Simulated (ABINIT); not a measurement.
**Run report: CrN, geometry relaxation (part 4 of 4)**

CrN (Pm-3m, 2 atoms in the cell); Kohn-Sham DFT of a periodic cell, LDA-Teter, DFT+U, JTH PAW LDA v2.0, spin-polarised (ABINIT 10.8.3); cutoff 707.5 eV, 8×8×8 k-mesh, fermi-dirac of 0.05 eV, collinear spins. The structure was built on a prototype by a generator; it need not be a known phase.

Geometry of the input (Å; fractional positions):
```
2.6065  0.0000  0.0000
0.0000  2.6065  0.0000
0.0000  0.0000  2.6065
Cr 0.0000  0.0000  0.0000
N  0.5000  0.5000  0.5000
```

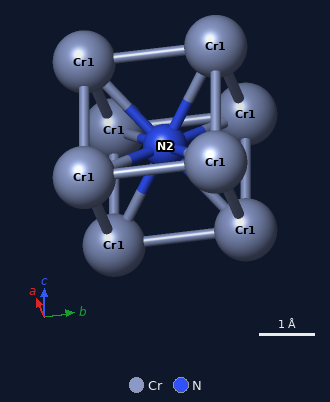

*The geometry at step 3 of the log (ball-and-stick view of the cell of the calculation, seen at an oblique angle; atoms are numbered from 1 in the order of the input).*

Output, continued:
```
 Cartesian coordinates (xcart) [bohr]
  0.00000000000000E+00  0.00000000000000E+00  0.00000000000000E+00
  2.34280360797952E+00  2.34280360797952E+00  2.34280360797952E+00
 Reduced coordinates (xred)
  0.00000000000000E+00  0.00000000000000E+00  0.00000000000000E+00
  5.00000000000000E-01  5.00000000000000E-01  5.00000000000000E-01
 Cartesian forces (fcart) [Ha/bohr]; max,rms= 0.00000E+00 0.00000E+00 (free atoms)
 -0.00000000000000E+00 -0.00000000000000E+00 -0.00000000000000E+00
 -0.00000000000000E+00 -0.00000000000000E+00 -0.00000000000000E+00
 Gradient of E wrt nuclear positions in reduced coordinates (gred)
  0.00000000000000E+00  0.00000000000000E+00  0.00000000000000E+00
  0.00000000000000E+00  0.00000000000000E+00  0.00000000000000E+00
 Scale of Primitive Cell (acell) [bohr]
  4.68560721595904E+00  4.68560721595904E+00  4.68560721595904E+00
 Real space primitive translations (rprimd) [bohr]
  4.68560721595904E+00  0.00000000000000E+00  0.00000000000000E+00
  0.00000000000000E+00  4.68560721595904E+00  0.00000000000000E+00
  0.00000000000000E+00  0.00000000000000E+00  4.68560721595904E+00
 Unitary Cell Volume (ucvol) [Bohr^3]=  1.02872108066586E+02
 Angles (23,13,12)= [degrees]
  9.00000000000000E+01  9.00000000000000E+01  9.00000000000000E+01
 Lengths [Bohr]
  4.68560721595904E+00  4.68560721595904E+00  4.68560721595904E+00
 Stress tensor in cartesian coordinates (strten) [Ha/bohr^3]
 -1.28895997139611E-08  0.00000000000000E+00  0.00000000000000E+00
  0.00000000000000E+00 -1.28895997278389E-08  0.00000000000000E+00
  0.00000000000000E+00  0.00000000000000E+00 -1.28895998249834E-08
 Total energy (etotal) [Ha]= -9.74466257462548E+01

 Difference of energy with previous step (new-old):
           Absolute (Ha)=-2.75918E-10
           Relative     =-2.83148E-12

 At Broyd/MD step   6, gradients are converged :
  max grad (force/stress) = 1.2890E-06 < tolmxf= 2.0000E-05 ha/bohr (free atoms)

================================================================================

 ----iterations are completed or convergence reached----

 Mean square residual over all n,k,spin=   98.753E-10; max=  10.369E-06
 reduced coordinates (array xred) for    2 atoms
       0.000000000000      0.000000000000      0.000000000000
       0.500000000000      0.500000000000      0.500000000000
 rms dE/dt=  0.0000E+00; max dE/dt=  0.0000E+00; dE/dt below (all hartree)
    1       0.000000000000      0.000000000000      0.000000000000
    2       0.000000000000      0.000000000000      0.000000000000

 cartesian coordinates (angstrom) at end:
    1      0.00000000000000     0.00000000000000     0.00000000000000
    2      1.23975827812302     1.23975827812302     1.23975827812302

 cartesian forces (hartree/bohr) at end:
    1     -0.00000000000000    -0.00000000000000    -0.00000000000000
    2     -0.00000000000000    -0.00000000000000    -0.00000000000000
 frms,max,avg= 0.0000000E+00 0.0000000E+00   0.000E+00  0.000E+00  0.000E+00 h/b

 cartesian forces (eV/Angstrom) at end:
    1     -0.00000000000000    -0.00000000000000    -0.00000000000000
    2     -0.00000000000000    -0.00000000000000    -0.00000000000000
 frms,max,avg= 0.0000000E+00 0.0000000E+00   0.000E+00  0.000E+00  0.000E+00 e/A
 length scales=  4.685607215959  4.685607215959  4.685607215959 bohr
              =  2.479516556246  2.479516556246  2.479516556246 angstroms
 Fermi (or HOMO) energy (hartree) =   0.47388   Average Vxc (hartree)=  -0.52883
 Magnetization (Bohr magneton)=  9.66320896E-01
 Total spin up =  9.98316045E+00   Total spin down =  9.01683955E+00
 Eigenvalues (hartree) for nkpt=  35  k points, SPIN UP:
 kpt#   1, nband= 15, wtk=  0.00195, kpt=  0.0000  0.0000  0.0000 (reduced coord)
  -2.18895   -1.13538   -1.13538   -1.13538   -0.20171    0.31989    0.31989    0.43217
   0.43217    0.43217    0.48193    0.48193    0.48193    0.75673    1.10187
      occupation numbers for kpt#   1
   1.00000    1.00000    1.00000    1.00000    1.00000    1.00000    1.00000    1.00000
   1.00000    1.00000    0.01234    0.01234    0.01234    0.00000    0.00000
 prteigrs : prtvol=0 or 1, do not print more k-points.

 Eigenvalues (hartree) for nkpt=  35  k points, SPIN DOWN:
 kpt#   1, nband= 15, wtk=  0.00195, kpt=  0.0000  0.0000  0.0000 (reduced coord)
  -2.14366   -1.09094   -1.09094   -1.09094   -0.20706    0.34768    0.34768    0.42071
   0.42071    0.42071    0.56440    0.56440    0.56440    0.76056    1.11441
      occupation numbers for kpt#   1
   1.00000    1.00000    1.00000    1.00000    1.00000    1.00000    1.00000    1.00000
   1.00000    1.00000    0.00000    0.00000    0.00000    0.00000    0.00000
 prteigrs : prtvol=0 or 1, do not print more k-points.

--- !EnergyTerms
iteration_state     : {dtset: 1, itime: 6, icycle: 1, }
comment             : Components of total free energy in Hartree
kinetic             :  2.13530219583040E+01
hartree             :  1.60492506409179E+01
xc                  : -7.42749960888573E+00
Ewald energy        : -7.88919925096454E+01
psp_core            :  5.47762587068100E+00
local_psp           : -4.95939517182798E+01
PAW spherical_terms : -4.41279303292400E+00
internal            : -9.74463383998320E+01
'-kT*entropy'       : -2.86465529271297E-04
total_energy        : -9.74466248653613E+01
total_energy_eV     : -2.65165774757856E+03
...

--- !EnergyTermsDC
iteration_state     : {dtset: 1, itime: 6, icycle: 1, }
comment             : '"Double-counting" decomposition of free energy'
band_energy         : -8.29190666048206E+00
Ewald energy        : -7.88919925096454E+01
psp_core            :  5.47762587068100E+00
xc_dc               : -1.40813103774207E+01
PAW spherical_terms : -1.65875560385836E+00
internal            : -9.74463392807255E+01
'-kT*entropy'       : -2.86465529271297E-04
total_energy_dc     : -9.74466257462548E+01
total_energy_dc_eV  : -2.65165777154890E+03
...

--- !EnergyTermsWithPAWCore
iteration_state     : {dtset: 1, itime: 6, icycle: 1, }
comment             : 'Components of total free energy, including PAW core contributions'
Total energy        : -1.10315120584782E+03
Total energy DC     : -1.10315120672871E+03
Total energy (eV)   : -3.00182735500446E+04
Total energy DC (eV): -3.00182735740149E+04
...

 Cartesian components of stress tensor (hartree/bohr^3)
  sigma(1 1)= -1.28895997E-08  sigma(3 2)=  0.00000000E+00
  sigma(2 2)= -1.28895997E-08  sigma(3 1)=  0.00000000E+00
  sigma(3 3)= -1.28895998E-08  sigma(2 1)=  0.00000000E+00

-Cartesian components of stress tensor (GPa)         [Pressure=  3.7923E-04 GPa]
- sigma(1 1)= -3.79225116E-04  sigma(3 2)=  0.00000000E+00
- sigma(2 2)= -3.79225117E-04  sigma(3 1)=  0.00000000E+00
- sigma(3 3)= -3.79225120E-04  sigma(2 1)=  0.00000000E+00

== END DATASET(S) ==============================================================
================================================================================

 -outvars: echo values of variables after computation  --------
            acell      4.6856072160E+00  4.6856072160E+00  4.6856072160E+00 Bohr
           etotal     -9.7446625746E+01
            fcart     -0.0000000000E+00 -0.0000000000E+00 -0.0000000000E+00
                      -0.0000000000E+00 -0.0000000000E+00 -0.0000000000E+00
           strten     -1.2889599714E-08 -1.2889599728E-08 -1.2889599825E-08
                       0.0000000000E+00  0.0000000000E+00  0.0000000000E+00
           xangst      0.0000000000E+00  0.0000000000E+00  0.0000000000E+00
                       1.2397582781E+00  1.2397582781E+00  1.2397582781E+00
             xred      0.0000000000E+00  0.0000000000E+00  0.0000000000E+00
                       5.0000000000E-01  5.0000000000E-01  5.0000000000E-01
 Calculation completed.
```

Trajectory as extended XYZ (Å, eV, eV/Å), 6 frames, from step=0 to step=5:
```
2
Lattice="2.6065 0.0000 0.0000 0.0000 2.6065 0.0000 0.0000 0.0000 2.6065" Properties=species:S:1:pos:R:3:forces:R:3 step=0 energy=-2651.37103
Cr    0.0000    0.0000    0.0000    0.0000   0.0000   0.0000
N     1.3032    1.3032    1.3032    0.0000   0.0000   0.0000
2
Lattice="2.5197 0.0000 0.0000 0.0000 2.5197 0.0000 0.0000 0.0000 2.5197" Properties=species:S:1:pos:R:3:forces:R:3 step=1 energy=-2651.62048
Cr    0.0000    0.0000    0.0000    0.0000   0.0000   0.0000
N     1.2599    1.2599    1.2599    0.0000   0.0000   0.0000
2
Lattice="2.4730 0.0000 0.0000 0.0000 2.4730 0.0000 0.0000 0.0000 2.4730" Properties=species:S:1:pos:R:3:forces:R:3 step=2 energy=-2651.65671
Cr    0.0000    0.0000    0.0000    0.0000   0.0000   0.0000
N     1.2365    1.2365    1.2365    0.0000   0.0000   0.0000
2
Lattice="2.4813 0.0000 0.0000 0.0000 2.4813 0.0000 0.0000 0.0000 2.4813" Properties=species:S:1:pos:R:3:forces:R:3 step=3 energy=-2651.65769
Cr    0.0000    0.0000    0.0000    0.0000   0.0000   0.0000
N     1.2406    1.2406    1.2406    0.0000   0.0000   0.0000
2
Lattice="2.4795 0.0000 0.0000 0.0000 2.4795 0.0000 0.0000 0.0000 2.4795" Properties=species:S:1:pos:R:3:forces:R:3 step=4 energy=-2651.65777
Cr    0.0000    0.0000    0.0000    0.0000   0.0000   0.0000
N     1.2398    1.2398    1.2398    0.0000   0.0000   0.0000
2
Lattice="2.4795 0.0000 0.0000 0.0000 2.4795 0.0000 0.0000 0.0000 2.4795" Properties=species:S:1:pos:R:3:forces:R:3 step=5 energy=-2651.65777
Cr    0.0000    0.0000    0.0000    0.0000   0.0000   0.0000
N     1.2398    1.2398    1.2398    0.0000   0.0000   0.0000
```

Summary:

| quantity | value |
| --- | --- |
| outcome | converged |
| space group (tolerance 0.01 Å) | Pm-3m (221) |
| electrons treated | 19 |
| free energy | −2651.6578 eV |
| Fermi energy | 12.895 eV |
| gap on the k-point mesh | none (metallic) |
| net moment of the cell | 0.97 μB |
| pressure | 0.00 GPa |
| final volume | 15.24 Å³ |
| largest force (length of the vector) at the end | under 0.001 eV/Å |
| final cell | a = 2.480 Å, b = 2.480 Å, c = 2.480 Å, α = 90.00°, β = 90.00°, γ = 90.00° |
| hardware | 1 thread of AMD EPYC (Zen 5), 32 GiB of memory available, shared host |
| wall time | 2 min |
| peak memory | 0.11 GiB |
